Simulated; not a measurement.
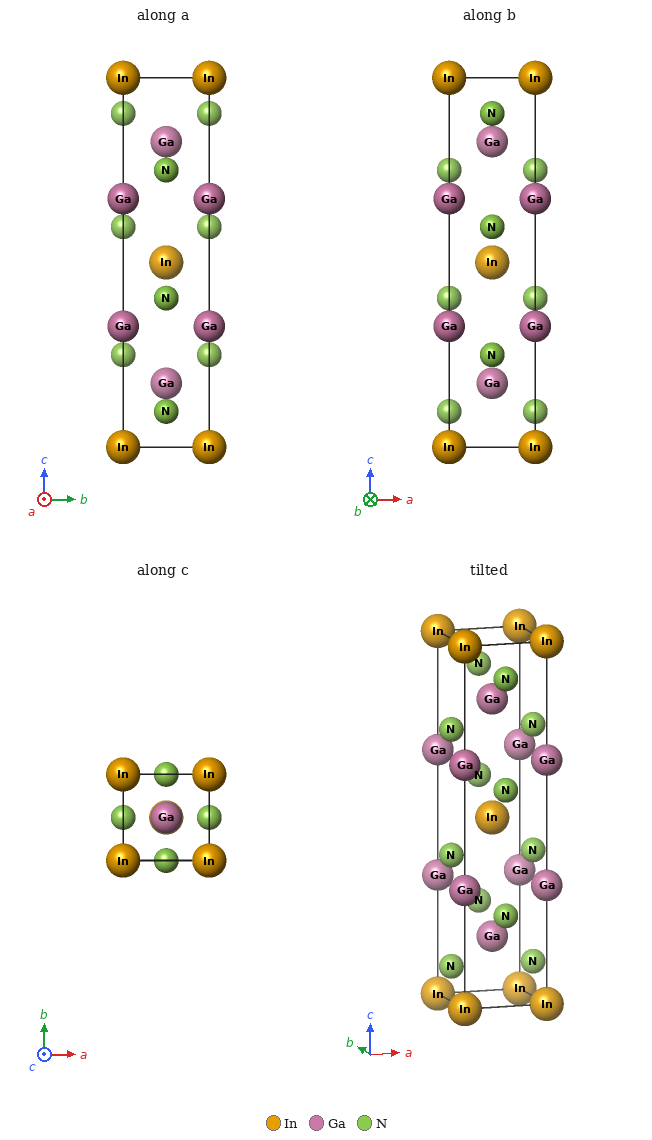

The image is a spheres-only drawing of a crystal, viewed along the a axis, along the b axis, along the c axis and slightly off an axis. The conventional unit cell is drawn as a box.

Lattice parameters: a = 3.3214 Å, b = 3.3214 Å, c = 14.2406 Å, α = 90.000°, β = 90.000°, γ = 90.000°.

**Transcribe the picture into a CIF in P1 with every atom of the cell, with free fractional coordinates to two decimals.**

```cif
data_structure
_symmetry_space_group_name_H-M 'P 1'
_symmetry_Int_Tables_number 1
_cell_length_a 3.3214
_cell_length_b 3.3214
_cell_length_c 14.2406
_cell_angle_alpha 90.000
_cell_angle_beta 90.000
_cell_angle_gamma 90.000
_cell_volume 157.10
loop_
_atom_site_label
_atom_site_type_symbol
_atom_site_fract_x
_atom_site_fract_y
_atom_site_fract_z
_atom_site_occupancy
In1 In 0.00 0.00 0.00 1
Ga1 Ga 0.50 0.50 0.17 1
Ga2 Ga 0.00 0.00 0.33 1
N1 N 0.50 0.00 0.25 1
N2 N 0.00 0.50 0.40 1
N3 N 0.00 0.50 0.10 1
In2 In 0.50 0.50 0.50 1
Ga3 Ga 0.00 0.00 0.67 1
Ga4 Ga 0.50 0.50 0.83 1
N4 N 0.00 0.50 0.75 1
N5 N 0.50 0.00 0.90 1
N6 N 0.50 0.00 0.60 1
```

Its origin is a structure type filled with these elements by a generator (whether the compound takes this form wasn't checked). Earlier steps of the study, as a rule a relaxation of our own, may have changed the cell and positions, so they can lie some per cent off the listed ones. It was the input of a calculation with the program.

The PBE single point behind this (12 atoms in its input) took 4.4 s on 4 threads of Intel Xeon Platinum 8375C (Ice Lake), with a peak memory of 0.66 GiB. Launch command: `dft run input.yaml --threads 4 --pin off --max-ram 8192MiB --backend cpu --events-out ev --progress --plain --runs-dir out`. The host was shared, so the time is rough. The program was a development build.
